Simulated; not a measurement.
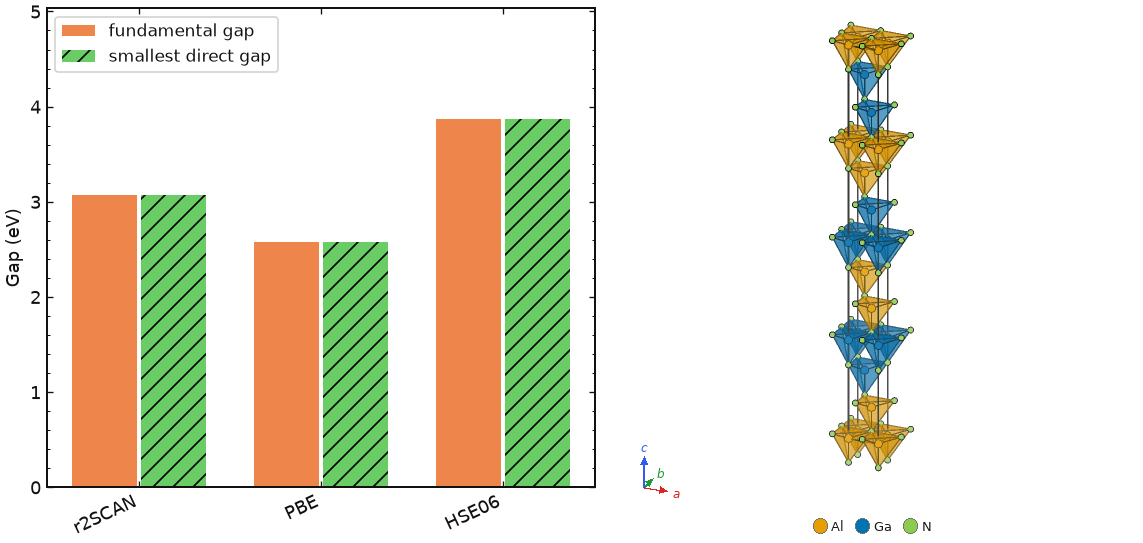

Gaps of AlGaN$_{2}$, space group R3m (No. 160), 8 atoms in the cell, at several levels of theory on one cell (plane waves and PAW; edges over the mesh and the special points).

Q: How does the gap depend on the level, and does its kind change?

A: In rising order: PBE 2.58 eV, r2SCAN 3.07 eV and HSE06 3.87 eV. It is direct at every level.

Time and hardware: 3 timed runs behind this (inputs of 8 atoms) needed 7.3 s to 2.7 min of wall time each, on 4 threads of AMD EPYC 9R14 (Zen 4). The hosts were shared, so the times are rough. The program was a development build.
